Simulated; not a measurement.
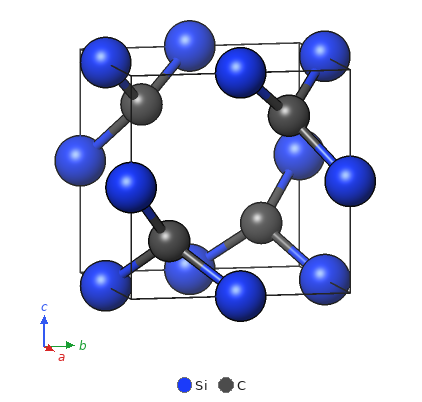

Structure drawing (ball-and-stick), viewed slightly off an axis. One conventional unit cell is framed, with atoms on its boundary repeated. Cell: a = 4.42 Å, b = 4.42 Å, c = 4.42 Å, α = 90.00°, β = 90.00°, γ = 90.00°.

Its origin is a structure type filled with these elements by a generator (whether the compound takes this form wasn't checked). Earlier steps of the study may have refined or changed the cell and positions. It was the input of a calculation with the program.

Question: Characterise what is shown.

Answer: The formula is Si₃C₄. The symmetry is that of P-43m (No. 215), on a primitive cubic lattice. With Z = 1, the cell contains 3 Si, 4 C. The coordination shell of Si holds four C in a distorted tetrahedral arrangement at about 1.9 Å. Each C has three Si at about 1.9 Å. The bonds build a three-dimensional framework.

Electronic-structure method: DFT PBE, scalar-relativistic, plane waves, PAW. Parameters: wavefunction cutoff 420 eV, 8×8×8 k-mesh, Gaussian smearing of 0.1 eV, no spin polarisation.

Question: Classify it as metallic or gapped, with the value.

Answer: No gap: in this calculation bands cross the Fermi level.

Question: How are the electrons shared out in a Bader analysis?

Answer: Si +2.81 e; C -2.11 e.

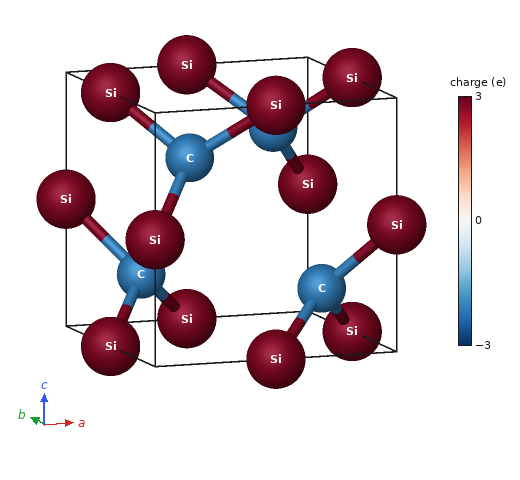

The atoms coloured by those charges. The run's cell of 7 atoms is drawn.

Question: Is the structure relaxed at this level of theory?

Answer: Yes. All forces vanish to within 0.01 eV/Å. The pressure is 0.0 GPa, close to zero.

Run time: the PBE single point behind this (7 atoms in its input) took 1.9 min on one thread of Arm Neoverse V1, with a peak memory of 0.39 GiB. Launch command: `dft run input.yaml --threads 1 --pin off --max-ram 2048MiB --backend cpu --events-out ev --progress --plain --runs-dir out`. The host was shared, and the program was a development build.
